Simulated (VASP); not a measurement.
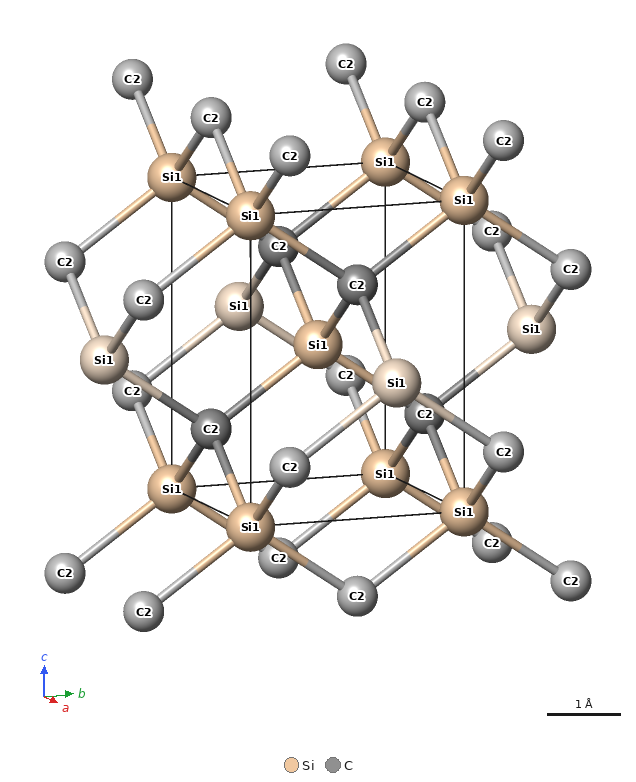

**Figure 1.** The structure (ball-and-stick view of the cell 2 times as large as that of the calculation, set on its symmetry axes, seen slightly off an axis; neighbours outside the cell are drawn fainter; atoms are numbered from 1 in the order of the input).

## SiC: a failed or faulty run and its cure

System: SiC (Imm2, 2 atoms in the cell).
Method of run A: DFT, plane waves, PAW, settings varied from a PBE run (VASP 6.6.1).

The structure was built on a prototype by a generator. The run did not end well. The geometry comes from this level: r2SCAN (a point of a series of strains). 

**INCAR, run A**
```
ENCUT = 520.000000
SIGMA = 0.020000
EDIFF = 1.00e-07
GGA = PE
PREC = Accurate
IBRION = -1
ISIF = 2
ISMEAR = -1
NBANDS = 11
NSW = 0
LASPH = .TRUE.
LCHARG = .FALSE.
LWAVE = .FALSE.
LREAL = .FALSE.
NELM = 59
IMIX = 1
AMIX = 2.0
BMIX = 0.0001
```

**KPOINTS, run A**
```
KPOINTS created by Atomic Simulation Environment
0
Gamma
10 10 10
0 0 0
```

**POSCAR, run A**
```
Si C
 1.0000000000000000
     0.0453034888750000    2.1780523502750002    2.1780523502744802
     2.1780523502750002    0.0453034888750000    2.1780523502744802
     2.2233558390999999    2.2233558390999999   -0.0000000000510401
 Si  C
   1   1
Cartesian
  0.0000000000000925  0.0000000000000925  0.0080623494844211
  1.1116779195624076  1.1116779195624076  1.0809638256400591
```

Command:
```bash
mpirun -np 1 vasp_std
```

Hardware: 1 CPU thread, shared host.

**OSZICAR and lines of OUTCAR (run A)**
```
N       E                     dE             d eps       ncg     rms          rms(c)
DAV:   1     0.340371219164E+01    0.34037E+01   -0.39262E+03  3922   0.613E+02
DAV:   2    -0.162992674719E+02   -0.19703E+02   -0.18854E+02  4647   0.110E+02
DAV:   3    -0.168927707595E+02   -0.59350E+00   -0.59245E+00  4640   0.158E+01
DAV:   4    -0.168950407507E+02   -0.22700E-02   -0.22699E-02  4293   0.124E+00
DAV:   5    -0.168950508813E+02   -0.10131E-04   -0.10130E-04  4654   0.770E-02    0.883E+00
DAV:   6    -0.367061143352E+02   -0.19811E+02   -0.18437E+02  3951   0.637E+01    0.235E+01
DAV:   7    -0.199463454746E+03   -0.16276E+03   -0.11202E+03  4405   0.142E+02    0.691E+01
DAV:   8    -0.136863544129E+04   -0.11692E+04   -0.10443E+04  4525   0.586E+02    0.129E+02
DAV:   9    -0.354595895583E+04   -0.21773E+04   -0.20300E+04  7316   0.295E+02    0.631E+02
DAV:  10    -0.739669188119E+04   -0.38507E+04   -0.35794E+04  5859   0.116E+03    0.122E+03
DAV:  11    -0.123108570192E+05   -0.49142E+04   -0.45807E+04  7524   0.485E+02    0.220E+03
DAV:  12    -0.189336126304E+05   -0.66228E+04   -0.63315E+04  6081   0.172E+03    0.321E+03
DAV:  13    -0.267826998436E+05   -0.78491E+04   -0.73814E+04  7524   0.683E+02    0.462E+03
[... from OUTCAR:]
                |
|     ERROR FEXCP: supplied Exchange-correletion table                        |
|      is too small, maximal index : 4244                                     |
|                                                                             |
|       ---->  I REFUSE TO CONTINUE WITH THIS SICK JOB ... BYE!!! <----       |
|                                                                             |
 -----------------------------------------------------------------------------

1
```

> What went wrong, and how is the input to be mended?

Some settings of this run were drawn to be unusual or wrong (NELM = 59; IMIX = 1; AMIX = 2.0; BMIX = 0.0001). The run ended with an error: “ERROR FEXCP: supplied Exchange-correletion table is too small, maximal index : 4244 ----> I REFUSE TO CONTINUE WITH THIS SICK JOB ... BYE!!! <----”

A run of the same system that converges differs from this input as follows (lines with − go, lines with + come):
```diff
+NELM = 120
-NELM = 59
-IMIX = 1
-AMIX = 2.0
-BMIX = 0.0001
```

**OSZICAR and lines of OUTCAR (run B)**
```
N       E                     dE             d eps       ncg     rms          rms(c)
DAV:   1     0.340371219164E+01    0.34037E+01   -0.39262E+03  3922   0.613E+02
DAV:   2    -0.162992674719E+02   -0.19703E+02   -0.18854E+02  4647   0.110E+02
DAV:   3    -0.168927707595E+02   -0.59350E+00   -0.59245E+00  4640   0.158E+01
DAV:   4    -0.168950407507E+02   -0.22700E-02   -0.22699E-02  4293   0.124E+00
DAV:   5    -0.168950508813E+02   -0.10131E-04   -0.10130E-04  4654   0.770E-02    0.883E+00
DAV:   6    -0.150875067454E+02    0.18075E+01   -0.65122E+00  4227   0.114E+01    0.391E+00
DAV:   7    -0.150369234521E+02    0.50583E-01   -0.38917E-01  4536   0.357E+00    0.179E+00
DAV:   8    -0.150290701717E+02    0.78533E-02   -0.20927E-02  4296   0.960E-01    0.174E-01
DAV:   9    -0.150291740591E+02   -0.10389E-03   -0.17278E-03  4711   0.240E-01    0.113E-01
DAV:  10    -0.150292804155E+02   -0.10636E-03   -0.23906E-04  4239   0.952E-02    0.282E-02
DAV:  11    -0.150292848407E+02   -0.44252E-05   -0.38609E-05  4548   0.337E-02    0.791E-03
DAV:  12    -0.150292849994E+02   -0.15863E-06   -0.18007E-06  4410   0.838E-03    0.135E-03
DAV:  13    -0.150292850904E+02   -0.91032E-07   -0.16384E-07  4323   0.275E-03
   1 F= -.15029285E+02 E0= -.15029285E+02  d E =-.824961E-11
       N       E                     dE             ncg
DAV:   1     0.200927043861E+04   -0.18119E+04      148
DAV:   2     0.189484281156E+04   -0.11443E+03      179
DAV:   3     0.189213525201E+04   -0.27076E+01      156
DAV:   4     0.189212643229E+04   -0.88197E-02      161
DAV:   5     0.189212639260E+04   -0.39682E-04      165
DAV:   6     0.189212639234E+04   -0.26434E-06      155
DAV:   7     0.189212639234E+04   -0.19691E-08      157
[... from OUTCAR:]
   NELECT =       8.0000    total number of electrons
 E-fermi :   8.7024
  free  energy   TOTEN  =       -15.0292850904 eV
  energy  without entropy=      -15.0292850904  energy(sigma->0) =      -15.02928509
```

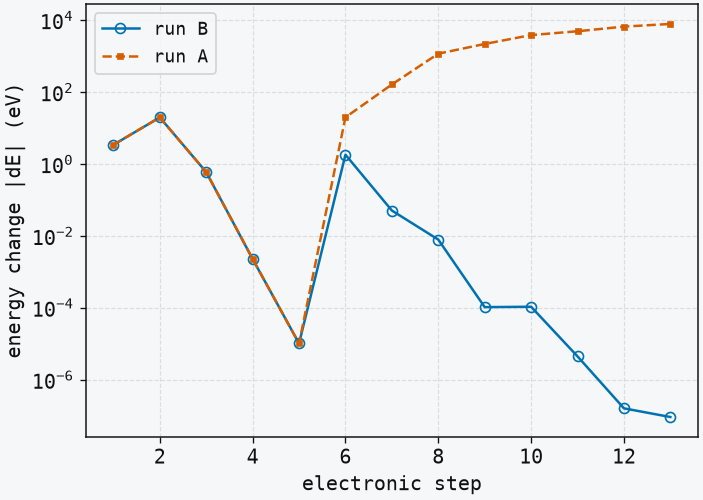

**Figure 2.** Convergence of the two runs: energy change |dE| against the electronic step. Run B takes 13 steps in all, and run A stops after 13.

**The two runs side by side**

| quantity | run A | run B |
| --- | --- | --- |
| outcome | error | converged |
| free energy per atom (eV) | – | −7.5146 |
| gap on the mesh (eV) | – | 1.07 |
| pressure (GPa) | – | 3.77 |
| volume per atom (Å³) | – | 10.33 |
| largest force (eV/Å) | – | 0.040 |
| SCF iterations | – | 13 |
| irreducible k-points | – | 171 |

Of two timed runs behind this (inputs of 2 atoms; 1 unconverged or failed), the shorter lasted 24 s of wall time and the longer 27 s, on one MPI rank of Intel Xeon Platinum 8488C. The machines were shared, so the times are rough.
